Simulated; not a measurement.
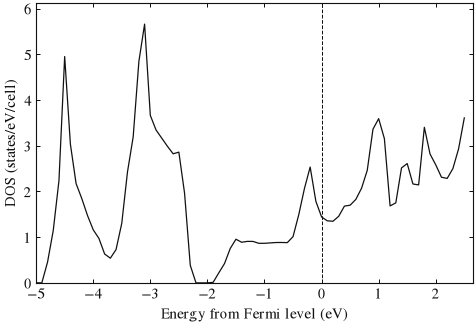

Density of states. Energies are counted from the Fermi level.

Structure: antifluorite-type Sc₂C, space group Fm-3m, 3 atoms in the primitive cell; cubic a = 5.642 Å.

Level of theory: r2SCAN, Sc d U = 2 eV, built-in PAW, no spin polarisation, no spin-orbit coupling, 8×8×8 k mesh in the self-consistent step, 500 eV cutoff, Fermi-Dirac smearing of 0.05 eV.

**Metal or insulator, and how many states lie at the Fermi level?**

It is a metal. The density of states at the Fermi level is about 1.7 per eV and cell (mean within 0.25 eV), or 0.56 per atom.

The density of states comes from the program's own step for it, whose mesh and broadening can differ from those of the self-consistent step. U without spin polarisation on a metal has little footing. The U is typed as a test and isn't derived for this compound. The PAW data sets were made with another functional. The k mesh is thin for a metal, so its Fermi level is uncertain. The cell was built by a generator and needn't be a form met in nature.

Run time: the run behind this (3 atoms in its input) needed 3.4 s on 2 threads of Arm Neoverse V2, with a peak memory of 0.47 GiB. Launch command: `dft run input.yaml --threads 2 --pin off --max-ram 5632MiB --backend cpu --events-out ev --progress --plain --runs-dir out`. The host was shared, so the time is rough. The program was a development build.
